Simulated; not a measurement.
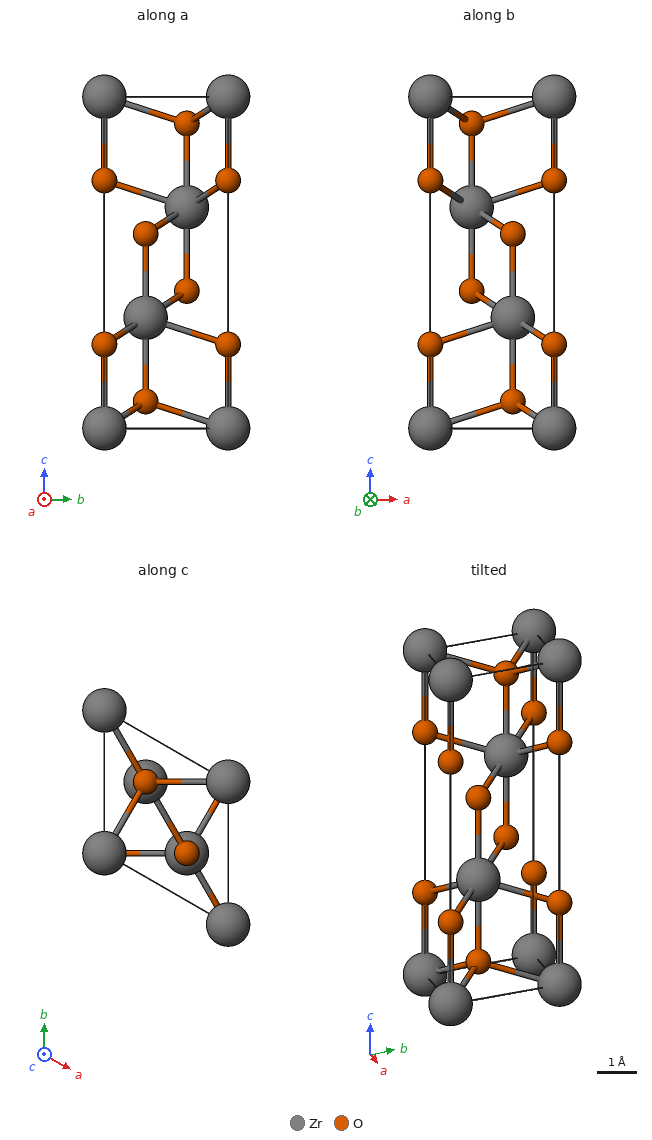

An orthographic ball-and-stick view of the structure, along the a axis, along the b axis, along the c axis and slightly off an axis. The box is the conventional unit cell; atoms on or close to its faces, edges and corners are drawn wherever they repeat.

Lattice parameters: a = 3.6887 Å, b = 3.6887 Å, c = 8.5638 Å, α = 90.000°, β = 90.000°, γ = 120.000°.

Q: Set out the cell and atoms as a CIF with its space group and independent sites, with free fractional coordinates to two decimals.

A:
```cif
data_structure
_symmetry_space_group_name_H-M 'R -3 m :H'
_symmetry_Int_Tables_number 166
_cell_length_a 3.6887
_cell_length_b 3.6887
_cell_length_c 8.5638
_cell_angle_alpha 90.000
_cell_angle_beta 90.000
_cell_angle_gamma 120.000
_cell_volume 100.91
loop_
_atom_site_label
_atom_site_type_symbol
_atom_site_symmetry_multiplicity
_atom_site_Wyckoff_symbol
_atom_site_fract_x
_atom_site_fract_y
_atom_site_fract_z
_atom_site_occupancy
Zr1 Zr 3 a 0.00 0.00 0.00 1
O1 O 6 c 0.3333 0.6667 0.92 1
```

The structure was taken from a structure type filled with these elements by a generator (whether the compound takes this form wasn't checked). The cell was then strained or its atoms displaced on purpose. The program was used for an electronic-structure calculation on it.

At this level of theory the cell isn't at rest (stretched, at -8 GPa), so its distances can differ from those at equilibrium, the more so the softer the solid.

Cost: the HSE06 single point behind this (3 atoms in its input) took 2.3 min of wall time on 2 threads (processor not recorded). The command was `dft run input.yaml --threads 2 --pin off --max-ram 2211MiB --backend cpu --events-out ev --progress --plain --runs-dir out`. The program was a development build.
